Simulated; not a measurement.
Band-structure calculation of Ge

System: Ge (P6/mmm, 1 atom in the cell).
Method: DFT PBE, scalar-relativistic, plane waves, PAW, no spin polarisation.

The structure was made by a generator, so it may or may not be a known phase. Figures and captions count atoms from 1; the log counts them from 0 in places.

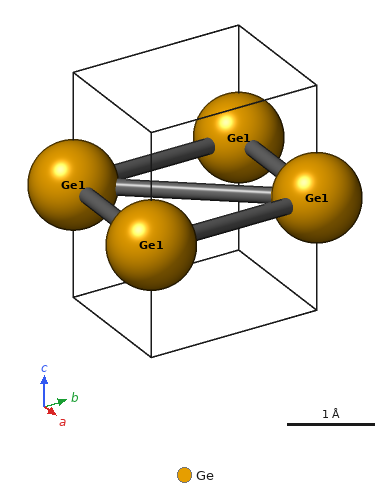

The input geometry (ball-and-stick view of the cell of the calculation, seen slightly off an axis; atoms are numbered from 1 in the order of the input). An atom can appear more than once, as a periodic image.

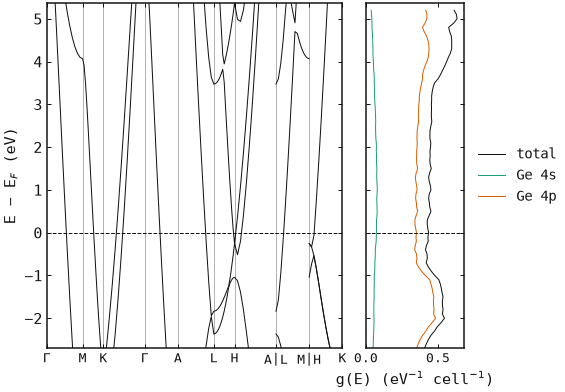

Band structure along Γ–M–K–Γ–A–L–H–A|L–M|H–K and density of states (projected on Löwdin-orthogonalised atomic shells), with energies from the Fermi level. Bands cross the Fermi level: a metal at this level of theory.

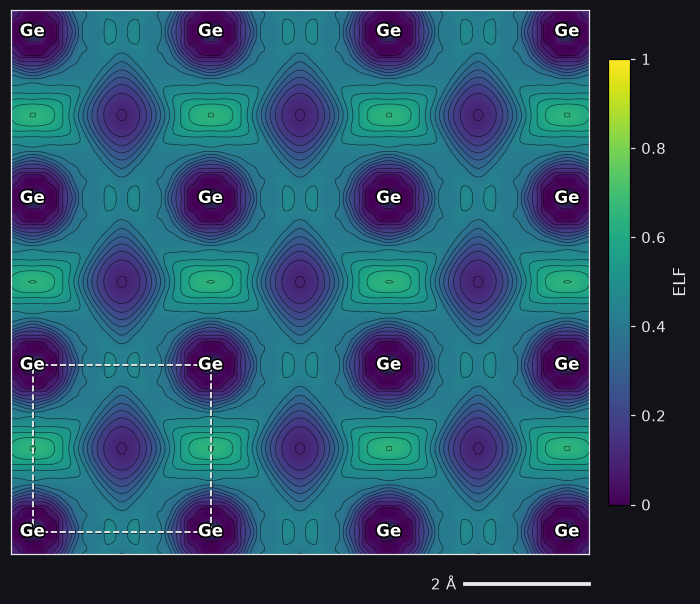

ELF on the (010) plane of the conventional cell. The section cuts through Ge sites. Ge–Ge (2.69 Å): the ELF peaks at about 0.65 between the atoms. Ge–Ge (2.88 Å): the ELF is about 0.45 at the midpoint, as expected for nearly free electrons, as in a simple metal. In a PAW calculation such maps are meaningful between the atoms, not at the nuclei.

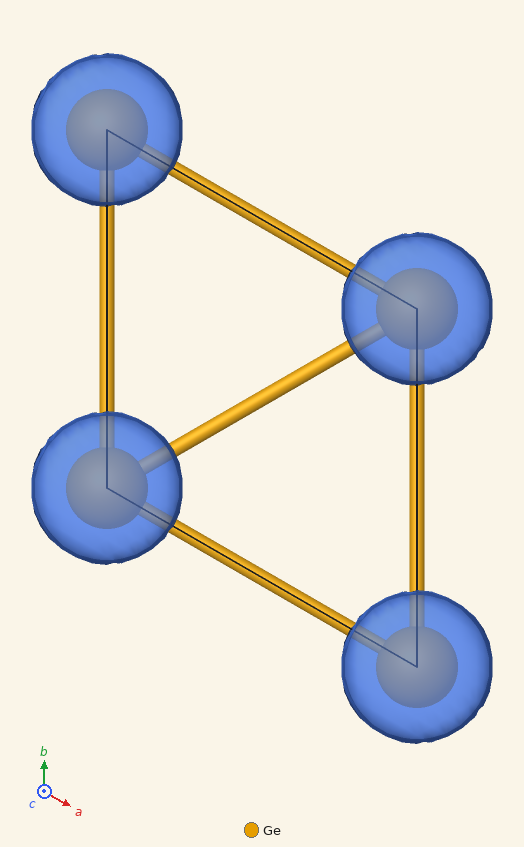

Isosurface of the ELF at 0.5 (blue), seen along the c axis. Only the valence region is drawn (cores and ρ < 0.01 e/Å³ removed). Sticks mark near contacts. The outline is the cell set on symmetry axes. The ELF exceeds this value in one region between bonded Ge–Ge atoms (shared pairs), counted in one cell of 1 atoms. Along the contacts the grid gives the following. Ge–Ge (2.69 Å): the ELF peaks at about 0.65 between the atoms. Ge–Ge (2.88 Å): the ELF is about 0.45 at the midpoint (nearly free electrons, as in a simple metal).

The input that produced these results follows, with the program's output.

**Input**
```yaml
crystal:
  lattice:
    - [2.8788925199, 0.0, 0.0]
    - [-1.4394462599, 2.493194057, 0.0]
    - [0.0, 0.0, 2.6932566226]
  atoms:
    - { symbol: Ge, position: [0.0, 0.0, 0.5] }
basis:
  ecutwfc: 420
kpoints:
  mp_grid: { grid: [24, 24, 20] }
  band_path:
    path:
      - [[0.0, 0.0, 0.0], [0.5, 0.0, 0.0], [0.33333333, 0.33333333, 0.0], [0.0, 0.0, 0.0], [0.0, 0.0, 0.5], [0.5, 0.0, 0.5], [0.33333333, 0.33333333, 0.5], [0.0, 0.0, 0.5]]
      - [[0.5, 0.0, 0.5], [0.5, 0.0, 0.0]]
      - [[0.33333333, 0.33333333, 0.5], [0.33333333, 0.33333333, 0.0]]
    npoints: 14
hamiltonian:
  xc: pbe
scf:
  occupations: { method: gaussian, width: 0.1 }
  n_extra_bands: 6
output:
  forces: true
  stress: true
  eigenvalues: true
  populations: true
  dos: { projected: true, de: 0.02, nscf_kmesh: { grid: [29, 29, 24] } }
  bader: true
  write_density: true
  write_potential: true
  elf: true
  volumetric_format: npy
```

Run as:
```bash
dft run input.yaml --threads 1 --pin off --max-ram 2560MiB --backend cpu --events-out ev --progress --plain --runs-dir out
```

**The program's output**
```
scf.n_extra_bands = 6 over 7 filled bands (N_el = 14.0): the run solves 13 bands
Engine: dft, x86_64-unknown-linux-gnu
Pseudopotentials: kind: paw
Pseudopotential: Ge, paw, valence charge 14, recommended cutoff 420 eV (normal), Ge.paw
Functional definition: PBE
  parameter kappa = 0.804
  parameter beta = 0.06672455060314922
  exchange = pbe_x(kappa = kappa, mu = beta*pi^2/3)
  correlation = pbe_c(beta = beta)
Crystal: 1 atoms, lattice volume = 19.331 Å³
Basis set: ecut = 420 eV, 393 PW (Γ), exchange–correlation on 40×40×40 points (8 copies of the dense FFT grid, shifted against one another)
Bands: 13, of which v1, the nominal top of the filled ones, is band 7 counted from 1 (6 counted from 0)
Symmetry: 24 space group operations
Space group: P6/mmm (ITA 191), of the structure as read, at distance tolerance 2.7e-5 Å
k-points: 671 of 11520
Non-local potential: Ge, projectors of the file, l = 0: 2, l = 1: 2, l = 2: 3, l = 3: 1
PAW form: soft (Blöchl's): semilocal exchange-correlation on the pseudo side does not see the compensation charge
PAW one-centre angular grid: Ge, 590 points (default); XC on 64 Gauss nodes
Initial density: superposition of atomic densities (neutral atoms: chi_scale 0, normalization atom), corrected by the library's trained network
Initial wavefunctions: pseudopotential atomic-orbital guess
Functional: x = pbe(κ = 0.804, μ = 0.2195149727645171), c = pbe(β = 0.06672455060314922)
SCF iter   1: F=—  HF=-4294.742209 eV  |F-HF|=—  |Δ(HF+E_count)|=         —  Δρ=8.21e-4  dr2=7.11e-5  ethr=1.77e-3  ⟨swp⟩=5.1  Hψ=48453  notcnv=0  defer=281
preconditioner: auto → none  [metal: Δε(μ)=0.040 eV  Ē_g=30.363 eV  σ=0.100 eV  W_gap=0.22  n_scr=8 (ndim 8)  ℏωp=31.6 eV  f_vac=0.000  D(μ)=0.31/eV (n_scr^D=0)  sad-step TF]
SCF iter   2: F=—  HF=-4294.742065 eV  |F-HF|=—  |Δ(HF+E_count)|=   1.44e-4  Δρ=5.65e-4  dr2=3.74e-5  ethr=5.08e-7  ⟨swp⟩=2.3  Hψ=17988  notcnv=0  defer=300
SCF iter   3: F=—  HF=-4294.742085 eV  |F-HF|=—  |Δ(HF+E_count)|=   1.99e-5  Δρ=1.67e-4  dr2=3.42e-6  ethr=2.67e-7  ⟨swp⟩=2.0  Hψ=12165  notcnv=0  defer=300
SCF iter   4: F=—  HF=-4294.742087 eV  |F-HF|=—  |Δ(HF+E_count)|=   2.06e-6  Δρ=5.18e-5  dr2=5.26e-7  ethr=2.44e-8  ⟨swp⟩=2.9  Hψ=12369  notcnv=0  defer=300
iter 5 did not close the SCF: its close was put off for the readings that it lacked (scf_convergence_deferred on its scf_iter line)
SCF iter   5: F=-4294.742087 eV  HF=-4294.742087 eV  |F-HF|=1.04e-7  |Δ(HF+E_count)|=   3.18e-7  Δρ=2.25e-5  dr2=9.67e-8  ethr=3.76e-9  ⟨swp⟩=2.2  Hψ=11903  notcnv=0  defer=300
SCF iter   6: F=-4294.742087 eV  HF=-4294.742087 eV  |F-HF|=2.05e-9  |Δ(HF+E_count)|=   4.43e-8  Δρ=2.49e-6  dr2=1.43e-9  ethr=6.91e-10  ⟨swp⟩=7.6  Hψ=48150  notcnv=0
SCF 1 converged in 6 iterations: F = -4294.742087 eV  dr2 = 1.43e-9
  greatest PAW one-centre occupation: 0.998 electrons in one spin orbital (limit 2), on the Ge atom at site 0 (counted from 0), in its partial waves of l = 2
NSCF: frozen V_eff on 129 k-points
NSCF: frozen V_eff on 1105 k-points
SCF converged after 6 iterations
Free energy (F): -4294.742087 eV
Harris-Foulkes:  -4294.742087 eV  (|F-HF|=2.05e-9)
Internal energy: -4294.740526 eV  (E = F + TS)
E sigma→0 (E₀):  -4294.741306 eV
Entropy (-TS):   -0.001560 eV (-1.560 meV/atom)
Fermi energy:    10.584112 eV
--- Per-component energies (eV) ---
  E_band       = -119.074382
  E_kinetic    = 110.342299
  E_local      = -2175.490023  (includes V_loc(G=0)·N_el)
  E_nonlocal   = 416.012918
  E_hartree    = 951.323938
  E_xc         = -75.499486
  E_vxc        = -64.442758  (∫ρ·V_xc dr)
  E_paw        = -2017.284068  (= ΣΔE_a)
  E_vpaw       = -308.147067  (= ΣTr[D̂ρ^β])
  E_aug_tail   = 0.000336  (compensation charges beyond the density's cutoff)
  E_ewald      = -1504.146440
  E_smearing   = -0.001560  (= −TS)
  E_closure    = 0.000000  (closes the sum)
  Σ components = -4294.742087   (vs F -4294.742087, Δ=0.00e0)
--- Forces (eV/Å), atoms counted from 1 ---
  atom   1  Ge     0.00000000     0.00000000     0.00000000
  max |Σ_I F_I| component: 3.34e-33 eV/Å
--- Stress (GPa, compression-positive) ---
       -0.004388      -0.000000       0.000000
       -0.000000      -0.004388       0.000000
        0.000000       0.000000       0.005338
  P = ⅓ Tr σ = -0.0011 GPa (-0.011 kbar)
--- Band table (eV; the first three rows and the last of 671) ---
  k-point 0: bands = ["-14.1632", "-14.0786", "-14.0786", "-13.9381", "-13.9381", "-2.3927", "17.2165", "18.7049", "18.7049", "20.6995", "24.5399", "24.5399", "25.1564"]
  k-point 1: bands = ["-14.1582", "-14.0784", "-14.0784", "-13.9398", "-13.9398", "-2.3431", "16.3725", "18.7528", "18.7528", "21.5435", "24.5844", "24.5844", "25.2767"]
  k-point 2: bands = ["-14.1439", "-14.0777", "-14.0777", "-13.9446", "-13.9446", "-2.1944", "14.8059", "18.8951", "18.8951", "22.9989", "24.7176", "24.7176", "25.7446"]
  k-point 670: bands = ["-14.0584", "-14.0584", "-14.0163", "-14.0163", "-13.8686", "7.8793", "9.5426", "10.3280", "10.3280", "15.9535", "15.9535", "33.2977", "33.2977"]
--- Löwdin populations: 1 site ---
  site symbol       q [e]
     0     Ge     13.9736
  spilling = 0.001885 (of n_electrons = 14.000000)
--- Bader charges: 1 site ---
  site symbol  charge [e]  shift [e]
     0     Ge      0.0000     0.0000
  estimated error of the sums over rays = 5.0e-7 e
```

**File bader_charges.tsv**
```
# site	symbol	x_ang	y_ang	z_ang	partial_charge_e	electrons	volume_ang3	relative_density_drop	shared_charge_e	partial_wave_shift_e
# quadrature_error_electrons = 5.0e-7
0	Ge	0.0000	0.0000	1.3466	0.00000	32.00000	19.33	-	0.00000	0.00000
```

**File populations.tsv**
```
# site	symbol	l	j	q
# orbitals = lowdin
# n_electrons = 14.000000
# spilling = 0.001885
0	Ge	0_4S	-	1.577403
0	Ge	1_4P	-	2.398348
0	Ge	2_3D	-	9.997856
```

**Results in brief**

| quantity | value |
| --- | --- |
| outcome | converged |
| space group (tolerance 0.01 Å) | P6/mmm (191) |
| electrons treated | 14 |
| free energy | −4294.7421 eV |
| Fermi energy | 10.584 eV |
| gap on the k-point mesh | none (metallic) |
| pressure | 0.00 GPa |
| largest force (length of the vector) | under 0.001 eV/Å |
| hardware | 1 thread of Intel Xeon @ 2.50GHz (Skylake/Cascade Lake), 189 GiB of memory available, shared host |
| wall time | 50 s |
| peak memory | 0.48 GiB |
